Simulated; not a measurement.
System: fluorite-type BeF$_{2}$, space group Fm-3m, 3 atoms in the primitive cell, relaxed with r2SCAN; unstrained, cubic a = 4.522 Å. The cell is strained along x with the other two lengths held; symmetry fixes the atoms. Points keep the names of the unstrained cell; those that the strain makes unlike carry their directions on the cubic axes x, y, z. Computed with an electronic-structure code: PBE, built-in PAW set, no spin polarisation, no spin-orbit coupling, 10×10×10 k mesh, 420 eV cutoff, Fermi-Dirac smearing of 0.02 eV.

At 0 % the lowest conduction levels at the points plotted lie 6.41 eV (Γ), 10.13 eV (X [100]) and 10.13 eV (X [010]/[001]) above the valence top at X [100].

How does each level move from −3.03 % to 0 %?

Γ falls by 0.03 eV, X [100] rises by 0.34 eV and X [010]/[001] falls by 0.07 eV. Unstrained, the X points are equivalent. At −3.03 % the lowest conduction level is 9.79 eV at X [100] and 10.20 eV at X [010]/[001] above the valence top, a splitting of 0.41 eV, or 136 meV for each 1 % of strain on average. The lowest is the one at Γ, over the whole range, so among these points the gap stays indirect.

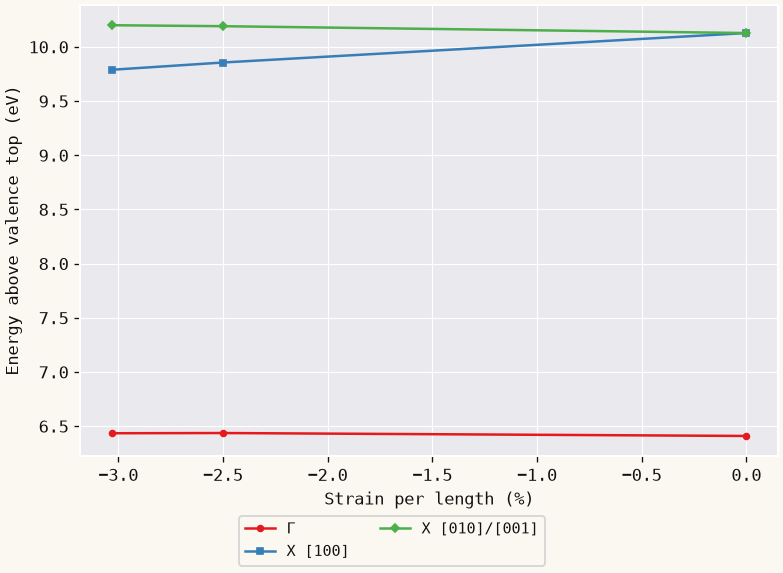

Lowest conduction level at each named k point, counted from the valence-band top at X [100].

| strain | Γ (eV) | X [100] (eV) | X [010]/[001] (eV) |
| --- | --- | --- | --- |
| −3.03 % | 6.43 | 9.79 | 10.20 |
| −2.5 % | 6.44 | 9.86 | 10.19 |
| 0 % | 6.41 | 10.13 | 10.13 |

LDA, GGA and most meta-GGA functionals understate gaps. The cell was built by a generator and needn't be a form met in nature.

Cost: 3 timed runs behind this (PBE single point; inputs of 3 atoms) took 0.47 to 1 s of wall time each, on 4 threads of Arm Neoverse N1 or Arm Neoverse V1. Launch command of the longest: `dft run input.yaml --threads 4 --pin off --max-ram 3686MiB --backend cpu --events-out ev --progress --plain --runs-dir out`. The hosts were shared, so the times are rough. The program was a development build.
